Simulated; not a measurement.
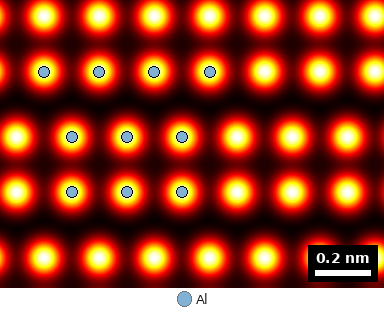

Dark-field STEM-like image of Al (C2/c, No. 15) along [1 0 -1]. Simulated incoherent Z contrast: every atom adds Z^1.6 spread by a probe of 0.93 Å full width; channelling and multiple scattering are left out. The probe carries 25 % of its weight in a tail 2.5 times as wide. The display is stretched by a gamma of 0.8; percentages refer to the linear signal. Model: the geometry relaxed with DFT, RPBE, plane waves (420 eV) with PAW, scalar-relativistic; the starting structure was generated, so it need not be a known form of this composition.

Coloured dots in one corner mark the columns of the model.

> Interpret the image.

The columns repeat on a centred rectangular net of 2.01 × 8.81 Å (plane group c2mm). All columns are alike (Al). The shortest distance between visible columns is 2.01 Å in projection. Along the beam the structure repeats every 4.07 Å (by the cell; the image doesn't show it).

Time and hardware: the RPBE relaxation behind this (2 atoms in its input) took 60 s of wall time on 2 threads of Arm Neoverse V1. The host was shared with other jobs. The program was a development build.
